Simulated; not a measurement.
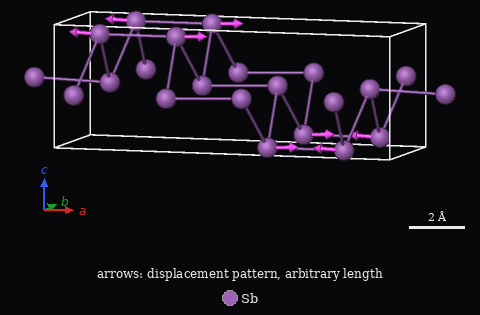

Normal modes of crystalline Sb (a generated structure), space group Pmma (No. 51), at the zone centre. The optical levels lie at 17, 20, 25, 31, 32 (×2), 59, 63, 66, 70, 74, 80, 84, 87, 96, 98, 104, 130, 141, 143, 153 cm⁻¹. One mode is drawn. Displacements are drawn as pink arrows; their common scale and sign are arbitrary. A ball-and-stick model of the cell of the calculation, seen slightly off an axis.

These are results of DFT PBE, scalar-relativistic, plane waves, PAW, not measurements. Settings: plane-wave cutoff 420 eV; k-point mesh 4 × 8 × 8; occupations fermi dirac; smearing width 0.15 eV; no spin polarisation.

The frequencies depend somewhat on the k-mesh and the smearing.

Q: To which level does it belong?

A: The level at 143 cm⁻¹. This is the B₁u mode, optical level 19 of 20, counted from below (close levels taken together), infrared-active by symmetry. In this calculation the crystal has no gap, so free carriers would screen its infrared response.

The PBE phonon run behind this took 10 min of wall time on 4 threads of AMD EPYC 9R45 (Zen 5), with a peak memory of 4.6 GiB. The command was `dft run input.yaml --threads 4 --pin off --max-ram 8192MiB --backend cpu --events-out ev --progress --plain --runs-dir out`. The host was shared, and the program was a development build.
